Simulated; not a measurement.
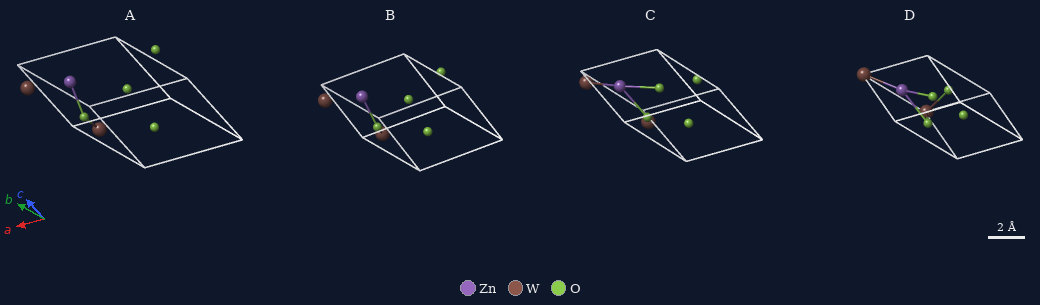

4 geometries from one relaxation of solid ZnWO4 (built on the NdInCu4-216 type type), in shuffled order. Style: ball-and-stick. Shown: the cell of the calculation, reduced to other axes, from a free direction. Lengths and directions refer to the drawn axes.

Case: shaken.

Theory: DFT, PBEsol, plane waves, PAW. Set-up: plane-wave cutoff 420 eV; k-point mesh 6 × 6 × 6; occupations fermi dirac; smearing width 0.05 eV; no spin polarisation; cell and atoms relaxed; force threshold 0.01 eV/Å; at most 120 steps.

**Order the frames from highest to lowest energy.**

D, C, B, A. They are steps 0, 9, 26, 59, at +17.445 eV per cell of the calculation, +4.286 eV per cell of the calculation, +1.217 eV per cell of the calculation relative to the last. The energy falls by 17.445 eV per cell of the calculation in 50 accepted moves (59 points after the start). The largest force component goes from 1.5 to 0.0045 eV/Å. Pressure: 5.06 GPa at the start and 0.01 GPa at the end. The line search rejected the trial steps at points 35, 38, 41, 47 of the run, counted from 0. At 5 points the geometry stayed and the basis and grid were re-selected for the new cell (energy shift of 0.880 eV per cell of the calculation at most each time). The largest move relative to the cell is that of an O atom, 2.09 Å roughly along [−3 1 1]. By element the largest moves are O 2.09 Å, W 1.40 Å, Zn 0.49 Å. Cell: a 4.247 → 6.336 Å (+49.2 %), b 4.272 → 4.726 Å (+10.6 %), c 4.290 → 5.629 Å (+31.2 %), α 60.4° → 32.9°, β 60.3° → 55.8°, γ 61.0° → 48.0°. Volume +22.0 %. Near-neighbour distances that change, for instance: O–W 2.582 → 6.118 Å, O–W 2.739 → 6.040 Å, O–W 4.140 → 2.231 Å, O–Zn 2.443 → 4.252 Å. New near contacts form: O–W (4.14 → 2.23 Å), O–Zn (2.67 → 2.05 Å), O–Zn (3.56 → 2.20 Å), O–Zn (3.67 → 2.02 Å). Near contacts open: O–W (2.45 → 3.77 Å), O–W (2.51 → 4.26 Å), O–W (2.54 → 3.78 Å), O–W (2.58 → 6.12 Å). Among the angles between lasting bonds that change: O–W–O 95.7° → 169.6°, O–W–O 147.2° → 97.6°, Zn–O–W 178.6° → 142.7°. The space group (tolerance 0.01 Å) goes from P1 (No. 1) to Cmm2 (No. 35).

Run time: the PBEsol relaxation behind this (6 atoms in its input) took 11 min (wall time) on 2 threads of Arm Neoverse V2, with a peak memory of 0.51 GiB. Command: `dft run input.yaml --threads 2 --pin off --max-ram 2211MiB --backend cpu --events-out ev --progress --plain --runs-dir out`. The host was shared with other jobs. The program was a development build.
